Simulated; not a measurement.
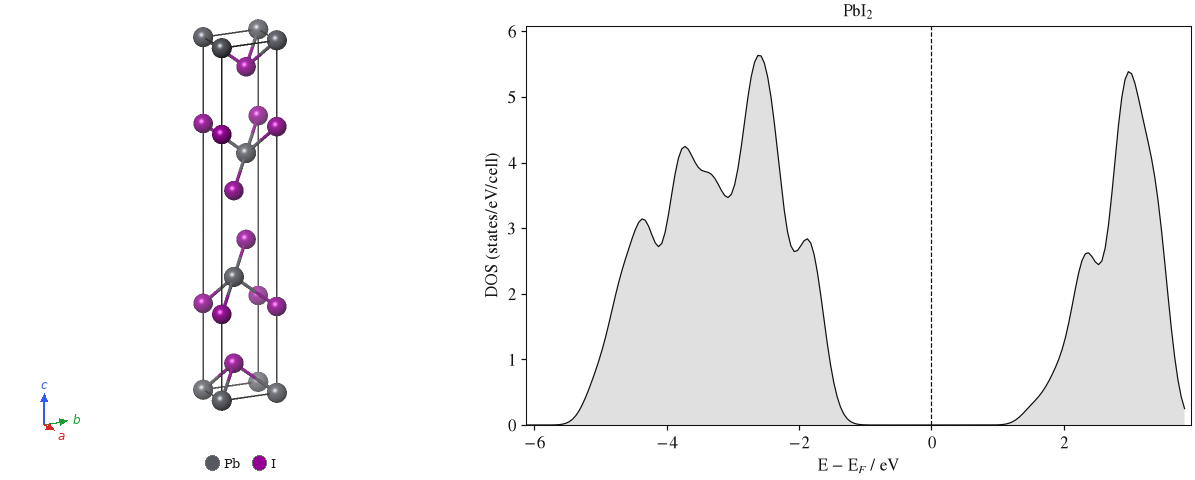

Density of states, beside the structure. Energies are counted from the Fermi level, put mid-gap where there is a gap. The curve is built from the levels of the k mesh with Gaussians 0.4 eV wide, which also blur the band edges.

Calculation on PbI$_{2}$, space group R-3m (No. 166), 3 atoms in the cell, CdCl2 (3R octahedral) bulk type; a = 7.56 Å, b = 7.56 Å, c = 7.56 Å, α = 35.15°, β = 35.15°, γ = 35.15°.

DFT, HSE06, plane waves, PAW, no spin polarisation, 4×4×4 k mesh, 420 eV cutoff.

Metal or insulator, going by the density of states?

Answer. There is a gap; over the k points computed it is 2.95 eV (direct among those points).

How wide is the upper valence band?

Answer. The upper group of valence states starts about 3.7 eV under the valence-band top (which lies at −1.5 eV on this axis), with a gap beneath it; it holds about 12 electrons a cell.

Where is the tallest peak of the filled states in the window?

Answer. Within the window shown, the tallest peak of the filled states lies 1.1 eV under the valence-band top, at about 5.6 states per eV and cell.

Spin-orbit coupling is left out, which matters for Pb and I.

Time and hardware: the HSE06 single point behind this (3 atoms in its input) took 33 s on 4 threads of Arm Neoverse V1. The command was `dft run input.yaml --threads 4 --pin off --max-ram 3686MiB --backend cpu --events-out ev --progress --plain --runs-dir out`. The host was shared, and the program was a development build.
